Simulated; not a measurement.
LiF

```
Li F
1.0
     5.09922    0.00000    0.00000
     0.00000    5.09922    0.00000
     0.00000    0.00000    5.09922
Li F
4 4
Cartesian
  4.4618 4.4618 4.4618
  3.1870 0.6374 1.9122
  0.6374 1.9122 3.1870
  1.9122 3.1870 0.6374
  1.9122 1.9122 1.9122
  0.6374 3.1870 4.4618
  3.1870 4.4618 0.6374
  4.4618 0.6374 3.1870
```

Space group P4₁32; a structure generated by program, which may or may not match a known phase.

All numbers below come from an electronic-structure code, DFT PBE, scalar-relativistic, plane waves, PAW.

Question: What can the converged valence pseudo-density and electron localisation function tell about the bonding?

Answer: Li–F (1.80 Å): the density is about 0.46 e/Å³ at the midpoint; the ELF peaks at about 0.80 in the valence shell of F, 0.6 Å from its nucleus, and falls to about 0 next to Li: a largely ionic contact.

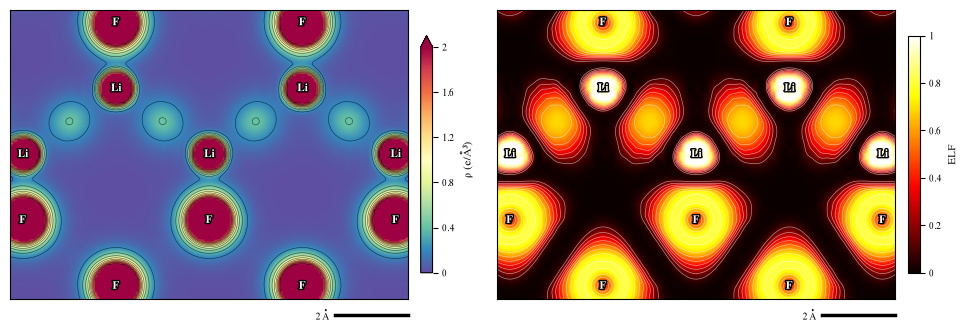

Computed valence pseudo-density and electron localisation function on the (011̄) plane of the conventional cell, in this order. Atoms just off the plane (Li, 0.9 Å away and F, 0.9 Å away) can leave unmarked features too.

Core electrons are frozen (PAW), and the valence fields are smoothed inside the atomic spheres.

Time and hardware: the PBE cell relaxation behind this (8 atoms in its input) took 34 s on one thread of Arm Neoverse V1, with a peak memory of 0.35 GiB. The command was `dft run input.yaml --threads 1 --pin off --max-ram 2560MiB --backend cpu --events-out ev --progress --plain --runs-dir out`. The host was shared, and the program was a development build.
